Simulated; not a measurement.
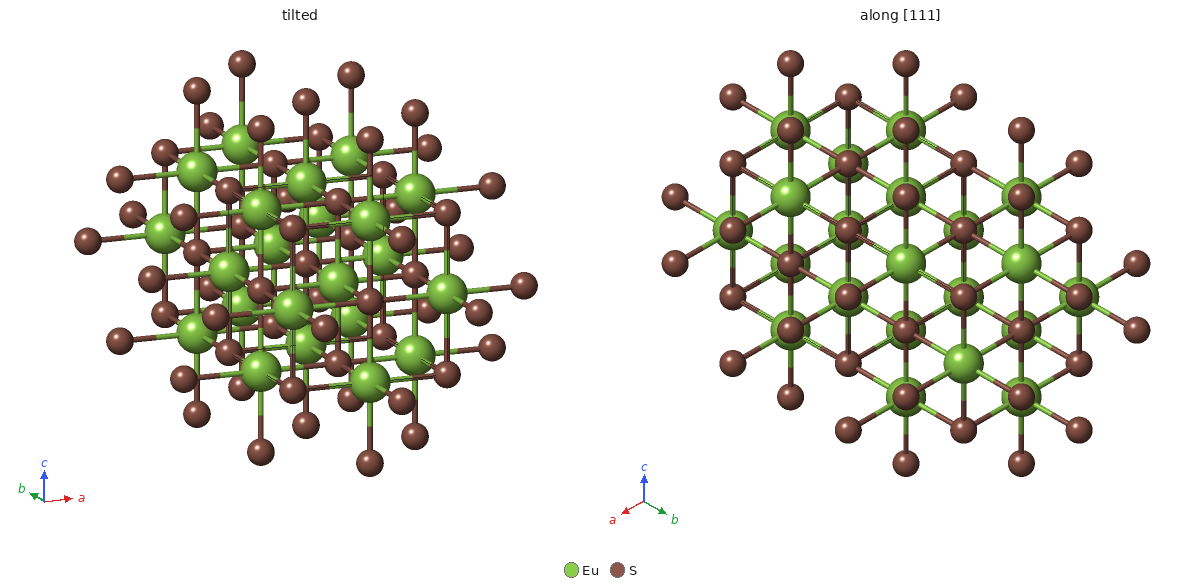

We look at a ball-and-stick model of the crystal slightly off an axis and along [111]. The conventional unit cell (solid box) is repeated to 1×2×1 cells. Some atoms of the next cells are drawn as well. Cell: a = 5.957 Å, b = 5.957 Å, c = 5.957 Å, α = 90.00°, β = 90.00°, γ = 90.00°.

Characterise what is shown.

- Formula: EuS.
- Its lattice is face-centred cubic, its space group Fm-3m (No. 225).
- It adopts the structure known as rock salt (NaCl type).
- It has 8 atoms to the cell (4 Eu, 4 S).
- Around each Eu lie six S in an octahedral arrangement at about 3.0 Å. The S atoms are each bonded to six Eu in an octahedral arrangement at about 3.0 Å.
- The bonds build a three-dimensional framework.

Starting structure: a structure type known for this compound. Earlier steps of the study may have refined or changed the cell and positions. It was run through an electronic-structure code as a DFT input.

The PBE+U single point behind this (2 atoms in its input) took 0.64 s (wall time) on 4 threads of AMD EPYC 9R45 (Zen 5), with a peak memory of 0.47 GiB. The host was shared, and the program was a development build.
